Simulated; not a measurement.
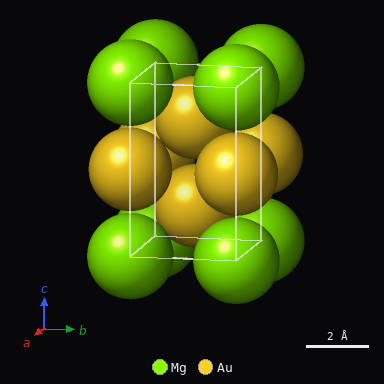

A space-filling rendering, viewed slightly off an axis. Thin lines show the conventional unit cell, with boundary atoms drawn in all their periodic places. Cell: a = 3.55 Å, b = 3.55 Å, c = 5.76 Å, α = 90.00°, β = 90.00°, γ = 90.00°.

The model was built from a structure type filled with these elements by a generator (whether the compound takes this form wasn't checked). Earlier steps of the study may have refined or changed the cell and positions. It went into a calculation with the program.

Describe the arrangement of the atoms.

Answer. Chemical formula MgAu₃. The structure has P4/mmm (No. 123) symmetry and a primitive tetragonal lattice. It has 4 atoms to the cell (1 Mg, 3 Au). Mg is coordinated by ten Au at about 2.9 Å. Au takes two kinds of site: 2h with six Au and four Mg (about 2.8 to 2.9 Å to Au, 2.9 Å to Mg); 1b with eight Au and two Mg (about 2.9 Å to Au, 2.9 Å to Mg).

Method used: DFT PBE, scalar-relativistic, plane waves, PAW. It ran with an energy cutoff of 420 eV, a 14×14×8 k-point grid, Gaussian smearing of 0.1 eV, no spin polarisation.

Classify it as metallic or gapped, with the value.

Answer. No gap: in this calculation bands cross the Fermi level.

What charge does Bader's analysis assign to each element?

Answer. Mg +1.60 e; Au -0.65 to -0.31 e.

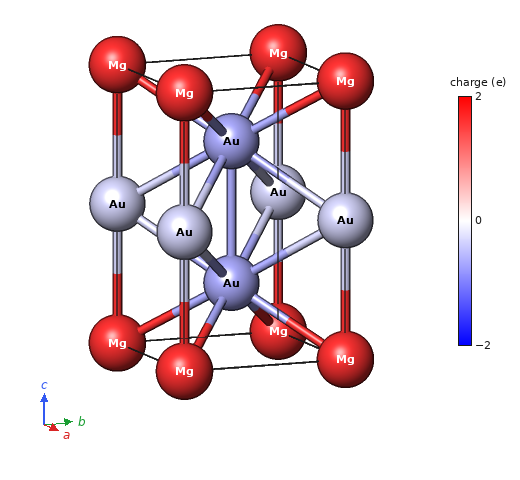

The atoms coloured by those charges. The run's cell of 4 atoms is drawn.

Is this an equilibrium geometry for the method given?

Answer. Yes. All forces vanish to within 0.01 eV/Å. The pressure is 0.0 GPa, close to zero.
